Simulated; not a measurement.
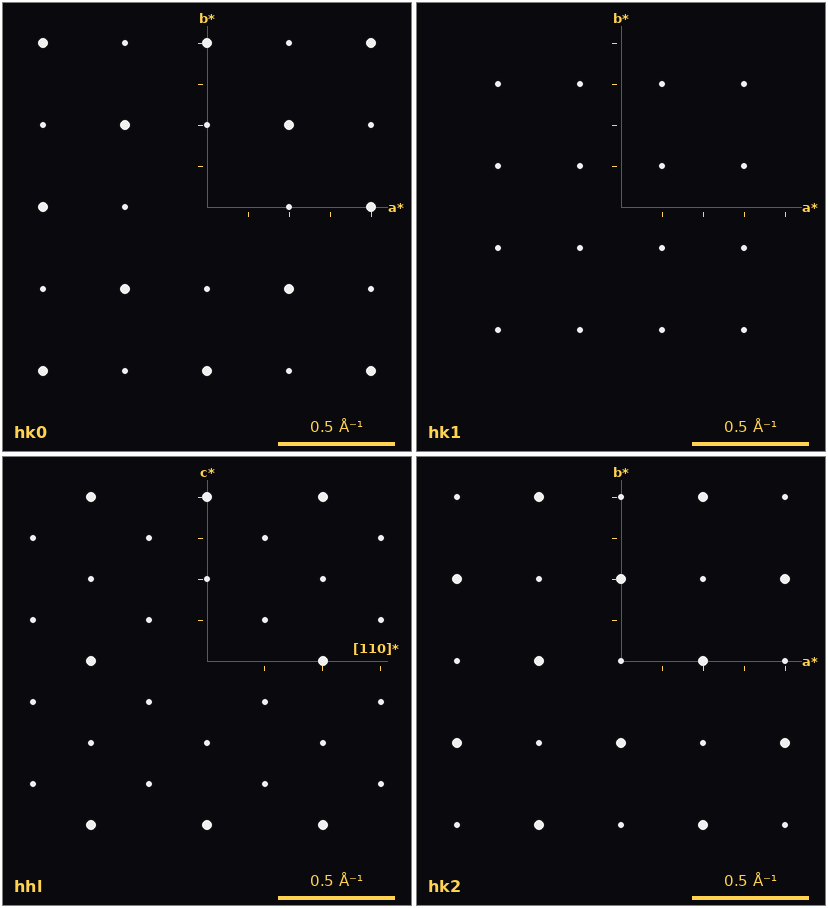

Simulated precession-type sections (neutrons; kinematic intensities, B = 0.5 Å²). The ticks mark integer indices of the conventional cell.

The compound is TeO2. Structure: the input geometry of an electronic-structure calculation (not necessarily at equilibrium); the starting structure was generated, so it need not be a known form of this composition.

Question: What cell do the layers give?

Answer: a* = 0.177, b* = 0.177, c* = 0.177 Å⁻¹; the cell is cubic with a = 5.64 Å.

Question: List the systematic absences.

Answer: Reflections are present only under these conditions. hkl: h + k = 2n, h + l = 2n; hk0: h = 2n, k = 2n; hhl: h + l = 2n; h00: h = 2n. The lattice is face-centred (F).

Question: Which space groups fit?

Answer: The intensities have Laue symmetry m-3m (the hk0 layer shows 4mm, hk1 shows 4mm). With these conditions the candidates are F432 (No. 209), F-43m (No. 216), Fm-3m (No. 225). Diffraction geometry alone does not choose among them; the structure has Fm-3m.

Run time: the PBEsol single point behind this (3 atoms in its input) took 1.2 s of wall time on 4 threads (processor not recorded). The program was a development build.
